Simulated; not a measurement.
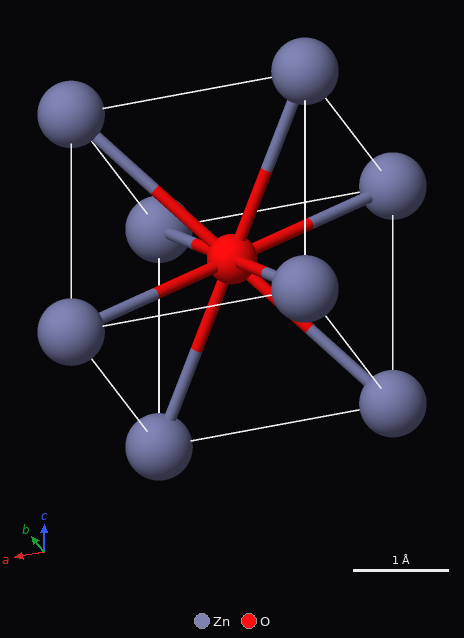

Normal modes of solid ZnO (a generated structure) at a fixed volume, space group Pm-3m (No. 221), at the zone centre. A ball-and-stick model of the cell of the calculation, seen from a free direction.

Level of theory: DFT LDA, scalar-relativistic, plane waves, PAW. Set-up: plane-wave cutoff 420 eV; k-point mesh 16 × 16 × 16; occupations fermi dirac; smearing width 0.15 eV; no spin polarisation.

The frequencies depend somewhat on the k-mesh and the smearing.

### Which optical modes does it have, at what frequencies, and is it stable there?

The calculation's cell holds 2 atoms, so there are 3 optical modes, in 1 level. The optical modes span T₁u. One level is unstable (imaginary frequency).

```
level  symmetry  frequency (cm⁻¹)         activity
    1       T₁u              128i  infrared-active
```

In this calculation the crystal has no gap, so free carriers would screen its infrared response.

The displacement patterns (one member of each degenerate set):

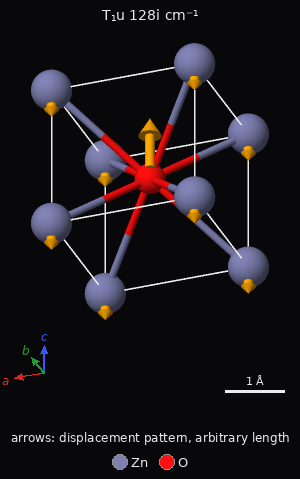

Timing: the LDA phonon run behind this took 13 s on one thread of Intel Xeon 6975P-C (Granite Rapids), with a peak memory of 0.64 GiB. Command: `dft run input.yaml --threads 1 --pin off --max-ram 1228MiB --backend cpu --events-out ev --progress --plain --runs-dir out`. The host was shared, so the time is rough. The program was a development build.
